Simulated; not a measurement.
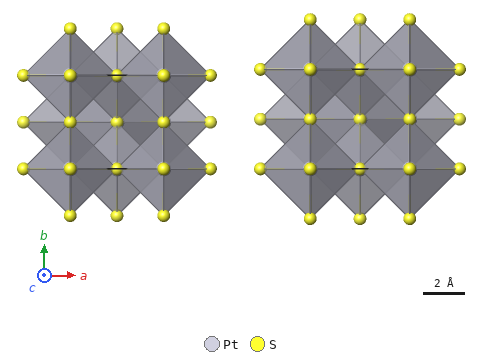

Two geometries of a crystal of PtS$_{2}$ (built on the anatase type), drawn at one scale. One is the start of a relaxation, the other its converged end. A polyhedral model of the conventional cell (2 times the calculation's cell), seen along the c axis. Lengths and directions refer to the drawn axes.

Theory: DFT, PBEsol, plane waves, PAW. Set-up: plane-wave cutoff 420 eV; k-point mesh 6 × 6 × 6; occupations fermi dirac; smearing width 0.03 eV; no spin polarisation; cell and atoms relaxed; force threshold 0.01 eV/Å; at most 120 steps.

**Which geometry has the lower energy?**

The left one is the relaxed one. The largest moves relative to the cell, 0.12 Å, are those of S atoms. Pt stays in place. Cell: a = b 4.947 → 4.647 Å (−6.1 %), c 12.416 → 11.752 Å (−5.4 %). Volume −16.5 %. Some distances before and after: S–S 3.220 → 2.886 Å, Pt–S 2.583 → 2.325 Å, Pt–S 2.528 → 2.403 Å. Among the angles between lasting bonds that change: Pt–S–Pt 156.2° → 150.4°, S–Pt–S 156.2° → 150.4°, Pt–S–Pt 101.9° → 104.8°. The space group stays I4_1/amd (No. 141). After 8 accepted moves (10 points after the start) the energy has fallen by 296 meV per atom. Largest force component: 1.3 eV/Å at the start, 0.001 eV/Å at the end. The pressure goes from −14.54 to 0.01 GPa. The line search rejected the trial step at point 5 of the run, counted from 0. The SCF was repeated once at an unchanged geometry on a basis and grid sized afresh for the cell, which shifted the energy by 0.5 meV per atom at most.

Run time: the PBEsol relaxation behind this (6 atoms in its input) took 50 s of wall time on 2 threads of Arm Neoverse V1, with a peak memory of 0.48 GiB. The command was `dft run input.yaml --threads 2 --pin off --max-ram 2211MiB --backend cpu --events-out ev --progress --plain --runs-dir out`. The host was shared, so the time is rough. The program was a development build.
